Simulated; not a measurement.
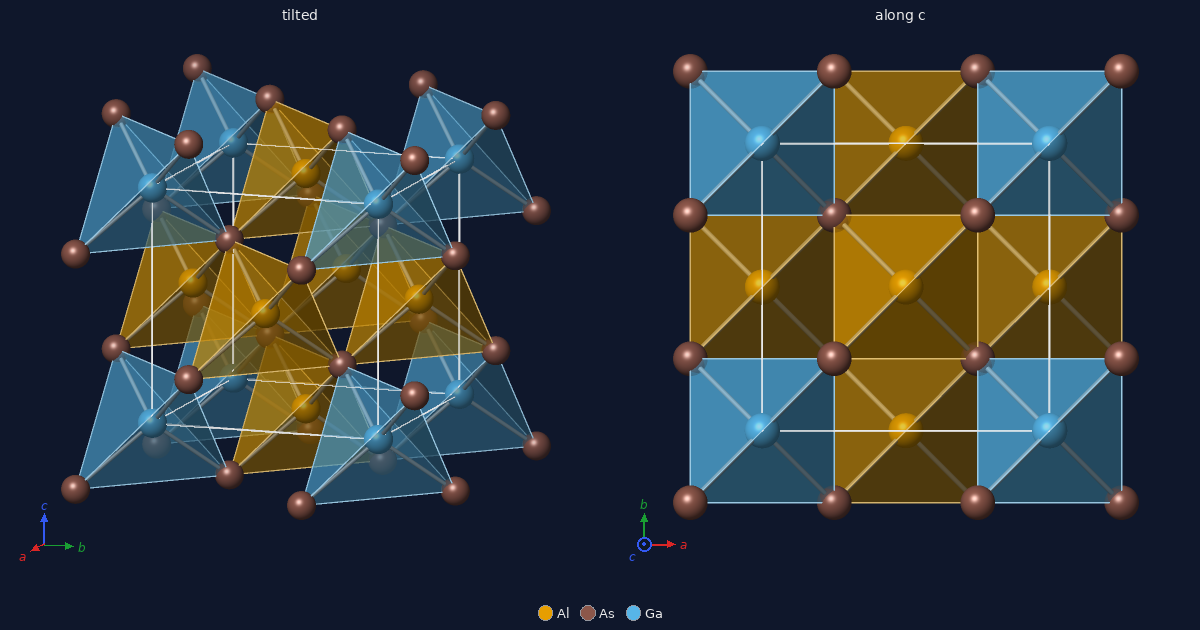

This polyhedral model is shown slightly off an axis and along the c axis. The outline marks the conventional unit cell. A few atoms beyond the faces are included.

Al3GaAs4, space group P-43m (No. 215), a = 5.68 Å, b = 5.68 Å, c = 5.68 Å, α = 90.00°, β = 90.00°, γ = 90.00°.

Setup: difference of finished runs, DFT, PBE0, plane waves, PAW; 420 eV cutoff.

Question: Predict the gap.

Answer: A semiconductor at this level, with a gap of 2.51 eV.

The structure comes from a structure type filled with these elements by a generator (whether the compound takes this form wasn't checked). Earlier steps of the study, as a rule a relaxation of our own, may have changed the cell and positions, so they can lie some per cent off the listed ones. It was run through an electronic-structure code as a DFT input.
